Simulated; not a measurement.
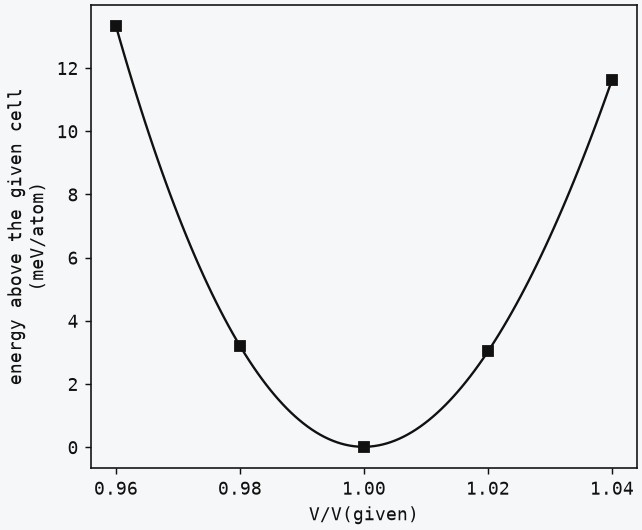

The figure shows the energy above the given cell against V/V(given) for LuN, space group Fm-3m (No. 225) (cell built by us, not taken from a database).

Structure:
```yaml
crystal:
  lattice:
    - [0.00000, 2.37864, 2.37864]
    - [2.37864, 0.00000, 2.37864]
    - [2.37864, 2.37864, 0.00000]
  atoms:
    - { symbol: Lu, position: [0.50000, 0.50000, 0.50000] }
    - { symbol: N, position: [0.00000, 0.00000, 0.00000] }
```

How it was computed, with an electronic-structure code: plane-wave density functional theory, PAW datasets, Gaussian smearing 0.05 eV: equation of state, the given cell scaled in volume with shape and atoms relaxed at each volume (as far as symmetry leaves them free); third-order Birch-Murnaghan fit. Level: HSE06, no spin polarisation.

| setting | value |
| --- | --- |
| PAW set | soft_2 |
| wave cutoff | 420 eV |
| k mesh | 8×8×8 |
| symmetry use | detected |

V(given) is 13.46 Å³/atom.

This calculation gives: equilibrium volume 13.46 Å³/atom and bulk modulus 185 GPa.

Now N is replaced by Se on all its sites, which gives LuSe in the same structure. The second calculation uses k mesh 6×6×6. What happens?

The equilibrium volume rises from 13.46 to 22.18 Å³/atom (+65 %) and the bulk modulus falls from 185 to 91 GPa (−51 %).

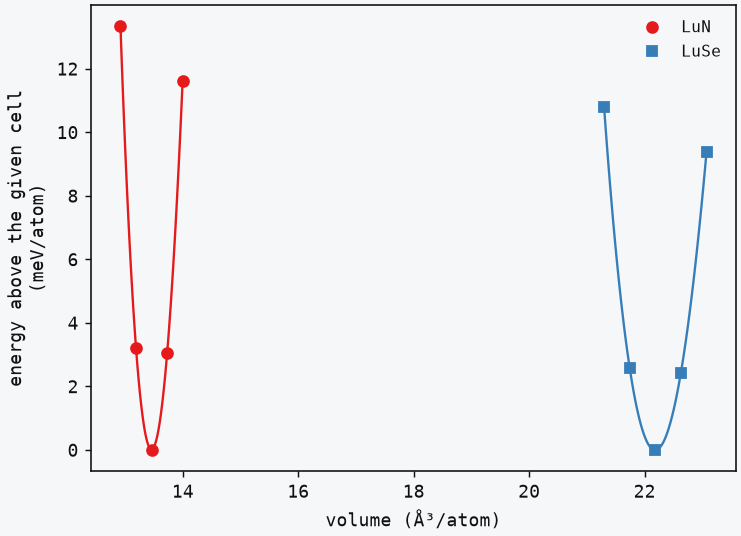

The two results together.

For LuN, limits of the calculation: stress loosely converged.

For LuSe, limits of the calculation: filled bands differ between k-points; stress loosely converged; the mesh of this hybrid run is coarse for a metal.

V0 and the bulk modulus come from third-order Birch–Murnaghan fits.

Run times: 10 of the runs behind this (HSE06 single point; inputs of 2 atoms) took 23 s to 3 min of wall time each (median 26 s), on 4 threads of AMD EPYC 7R43 (Zen 3) or Arm Neoverse V1. Launch command: `dft run input.yaml --threads 4 --pin off --max-ram 8192MiB --backend cpu --events-out ev --progress --plain --runs-dir out`. The hosts were shared with other jobs. The program was a development build.
